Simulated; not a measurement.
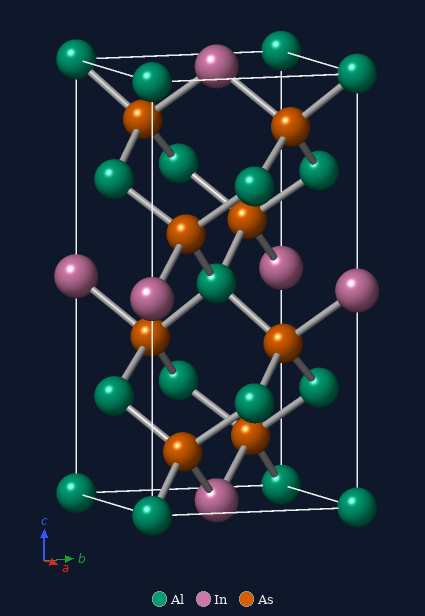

The image is a ball-and-stick drawing of a crystal, viewed slightly off an axis. The edges of the conventional unit cell are marked. Cell: a = 5.84 Å, b = 5.84 Å, c = 11.66 Å, α = 90.00°, β = 90.00°, γ = 90.00°.

The initial geometry was a structure type filled with these elements by a generator (whether the compound takes this form wasn't checked). Earlier steps of the study, as a rule a relaxation of our own, may have changed the cell and positions, so they can lie some per cent off the listed ones. It was run through an electronic-structure code as a DFT input.

**Explain the picture.**

Formula: Al$_{3}$InAs$_{4}$. It belongs to space group I-42m (No. 121) and has a body-centred tetragonal lattice. One cell contains 6 Al, 2 In, 8 As, 16 atoms in all. The Al atoms are each bonded to four As in a tetrahedral arrangement at about 2.5 Å. Each In atom has four As in a tetrahedral arrangement at about 2.7 Å around it. Each As atom has three Al and one In in a distorted tetrahedral arrangement (about 2.5 Å to Al, 2.7 Å to In) around it. The bonds build a three-dimensional framework.

Level of theory and settings: DFT PBE, scalar-relativistic, plane waves, PAW, plane waves up to 420 eV, k-points about 0.19 Å⁻¹ apart, Gaussian smearing of 0.02 eV, no spin polarisation.

**Does it come out as a metal, or with a gap?**

A semiconductor at this level, with a gap of 1.15 eV, direct.

**List the Bader charges.**

Al +1.94 e; In +0.74 e; As -1.64 e.

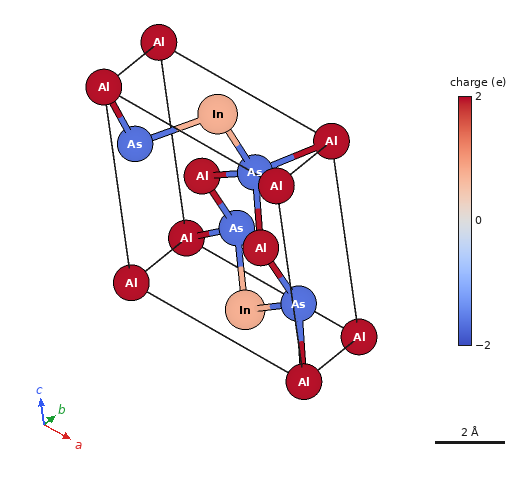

The atoms coloured by those charges. The run's cell of 8 atoms is drawn in a reduced setting, so axes and origin can differ from the first picture.

**Are forces and stress small enough to call this relaxed?**

Yes. All forces vanish to within 0.01 eV/Å. The pressure is 0.0 GPa, close to zero.

Time and hardware: the PBE single point behind this (8 atoms in its input) needed 11 min (wall time) on one thread of Intel Xeon at 2.5 GHz (Skylake/Cascade Lake), with a peak memory of 1.3 GiB. The command was `dft run input.yaml --threads 1 --pin off --max-ram 2560MiB --backend cpu --events-out ev --progress --plain --runs-dir out`. The host was shared, so the time is rough. The program was a development build.
